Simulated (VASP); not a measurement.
```xyz
2
Lattice="3.7611 0.0000 0.0000 0.0000 3.7611 0.0000 0.0000 0.0000 3.7611" Properties=species:S:1:pos:R:3 pbc="T T T"
Cd    0.0000    0.0000    0.0000
Te    1.8805    1.8805    1.8805
```

Space group Pm-3m; a generated structure, not necessarily the stable one.

These are results of Kohn-Sham DFT of a periodic cell, r2SCAN, VASP PAW PBE potentials, recommended in VASP 6.6.1, not measurements.

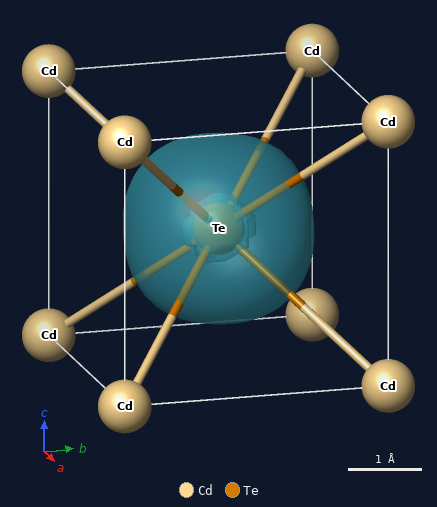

CdTe. Isosurface of the electron localisation function at 0.7 (cyan), seen slightly off an axis. Core shells and regions of very low density are left out. Sticks mark near contacts.

In a PAW calculation such maps are meaningful between the atoms, not at the nuclei.

Question: What do the ELF domains correspond to?

Answer: At this value the surface marks out one region wrapped around Te (its valence shell), counted in one cell of 2 atoms. Regions shared between cells count once.

Values along some short contacts:
Cd–Te (3.26 Å): the ELF is about 0.35 at the midpoint and 0.15 at its lowest between the atoms.

The r2SCAN single point behind this (2 atoms in its input) needed 28 s of wall time on one MPI rank of Intel Xeon 6975P-C (Granite Rapids). The command was `mpirun -np 1 vasp_std > vasp.out`. The host was shared, so the time is rough.
